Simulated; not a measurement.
```
CELL_PARAMETERS angstrom
4.19431 0.00005 -0.00004
0.00005 4.19445 0.00005
-0.00003 0.00003 2.67858
ATOMIC_POSITIONS crystal
Si 0.50000 0.50000 0.00000
Si 0.00000 0.00000 0.50000
O 0.69396 0.69394 0.50000
O 0.80604 0.19394 0.00000
O 0.30604 0.30605 0.50000
O 0.19396 0.80605 0.00001
```

Space group P4₂/mnm (the run itself found P1); a cell that goes back to a database of computed crystals (as listed there, or changed since), not necessarily the ambient phase; started from the MgH2-136 prototype, which need not be the ambient phase; changed on purpose from its base cell (shaken).

The calculation used DFT, PBEsol, plane waves, PAW.

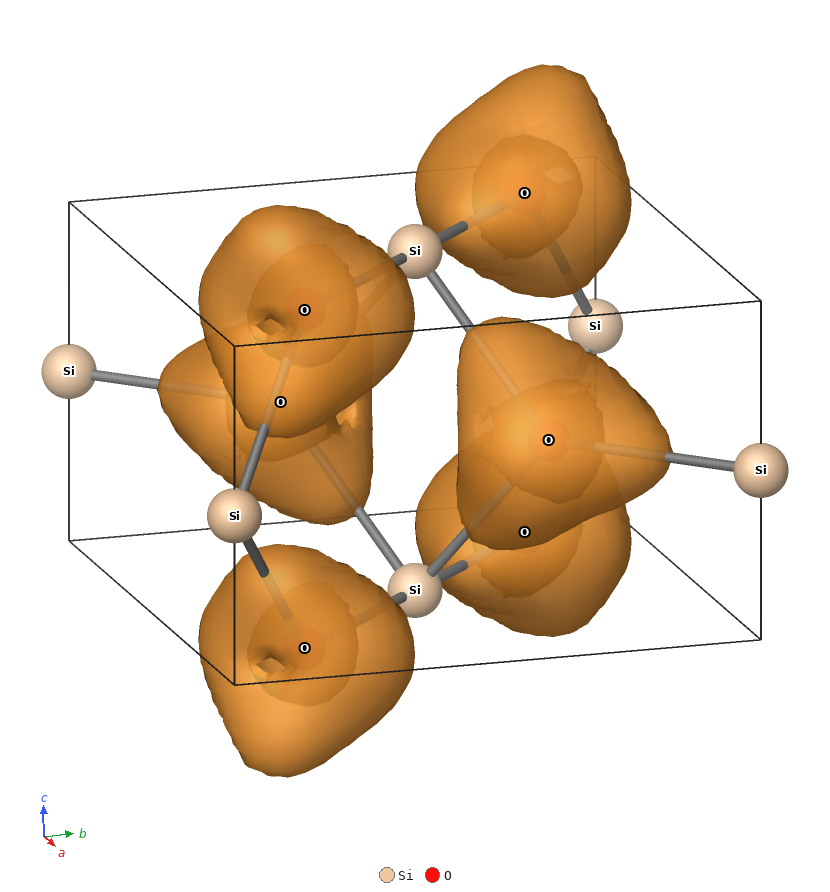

SiO2. Isosurface of the ELF at 0.75 (orange), seen slightly off an axis. Core shells and regions of very low density are left out. Sticks mark near contacts.

Identify the bonds, lone pairs and shells in this picture.

The ELF exceeds this value in four regions on O in which the atom's valence shell and bonds are merged, counted in one cell of 6 atoms. Any copies at cell faces, edges or corners count once. Profiles from the grid: Si–O (1.77 Å): the ELF peaks at about 0.85 between the atoms. Si–O (1.82 Å): the ELF peaks at about 0.85 between the atoms.

The PBEsol relaxation behind this (6 atoms in its input) took 21 s of wall time on 2 threads of Arm Neoverse V2, with a peak memory of 0.35 GiB. The command was `dft run input.yaml --threads 2 --pin off --max-ram 2211MiB --backend cpu --events-out ev --progress --plain --runs-dir out`. The host was shared, so the time is rough. The program was a development build.
